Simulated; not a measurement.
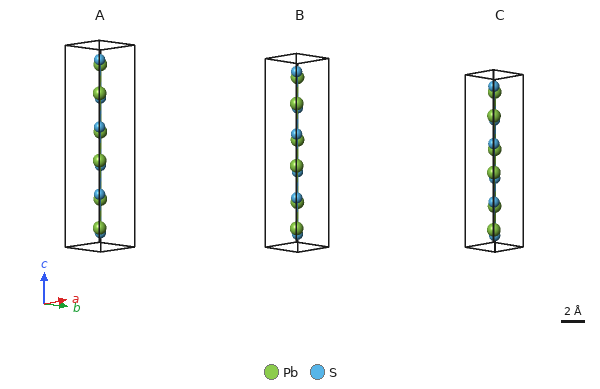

3 geometries from one relaxation of crystalline PbS (a generated structure, set up in Cmcm) (coarse preliminary run), in shuffled order. The picture is a ball-and-stick view of the cell of the calculation, seen from a free direction.

All numbers below come from DFT PBE, scalar-relativistic, plane waves, PAW. (plane-wave cutoff 420 eV; k-point mesh 4 × 4 × 1; occupations gaussian; smearing width 0.1 eV; no spin polarisation; cell and atoms relaxed; force threshold 0.04 eV/Å; at most 70 steps)

> Put them in the order of the run, from the start to the converged end.

C, B, A. They are steps 0, 2, 10, at +1045 meV per atom, +183 meV per atom relative to the last. The energy falls by 1045 meV per atom in 7 accepted moves (10 points after the start). The largest force component goes from 0.62 to 0.0026 eV/Å. The pressure goes from 44.53 to 0.02 GPa. The line search rejected the trial step at point 5 of the run, counted from 0. At 2 points the geometry stayed and the basis and grid were re-selected for the new cell (energy shift of 8.7 meV per atom at most each time). The largest moves relative to the cell, 0.25 Å, are those of S atoms. Largest moves by element: S 0.25 Å, Pb 0.25 Å. The volume changes by +37.9 %, with a = b 3.975 → 4.270 Å (+7.4 %), c 15.201 → 17.803 Å (+17.1 %), γ 101.4° → 90.1°. Near-neighbour distances that change, for instance: Pb–S 3.595 → 3.025 Å, Pb–S 2.559 → 3.017 Å, Pb–S 2.550 → 2.967 Å, Pb–S 2.578 → 2.967 Å. Among the angles between lasting bonds that change: Pb–S–Pb 156.7° → 179.8°, S–Pb–S 156.7° → 179.8°, Pb–S–Pb 168.4° → 179.9°. The space group, which depends on the tolerance, stays Cmcm (No. 63).

Run time: the PBE cell relaxation behind this (12 atoms in its input) took 1.7 min of wall time on one thread of Arm Neoverse V1, with a peak memory of 0.58 GiB. Launch command: `dft run input.yaml --threads 1 --pin off --max-ram 2560MiB --backend cpu --events-out ev --progress --plain --runs-dir out`. The host was shared, so the time is rough. The program was a development build.
